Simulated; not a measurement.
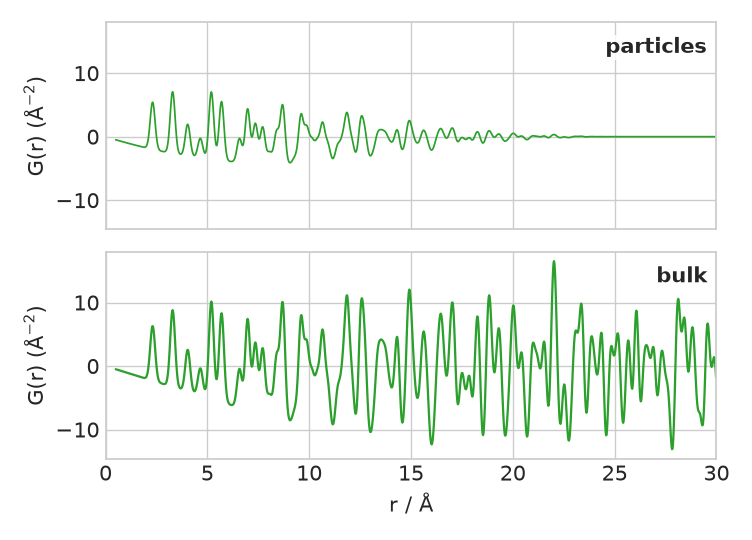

The curve is a calculated X-ray PDF: distances of the static structure, each pair weighted by the product of the atomic numbers (X-ray weights at Q = 0), broadened by Gaussians with σ = 0.12 Å, for spherical particles of Co with the bulk structure: the bulk G(r) is multiplied by the envelope of a sphere of diameter D, 1 − 3r/2D + r³/2D³, with no surface relaxation. The number density is 0.0794 atoms per Å³. Basis of the simulation: coordinates from a relaxation with the program, DFT, r2SCAN, plane waves (500 eV) with PAW, scalar-relativistic; the starting structure was generated, so it need not be a known form of this composition.

How large are the particles?

About 25 Å (2.5 nm): the signal is half of the bulk amplitude at r ≈ 8.7 Å and vanishes at r = D, fading from view somewhat earlier.

Roughly how many atoms does one particle hold?

About 650 (number density 0.0794 Å⁻³ times πD³/6).

Run time: the r2SCAN relaxation behind this took 76 s of wall time on one thread of Intel Xeon Platinum 8259CL (Skylake/Cascade Lake). The host was shared, and the program was a development build.
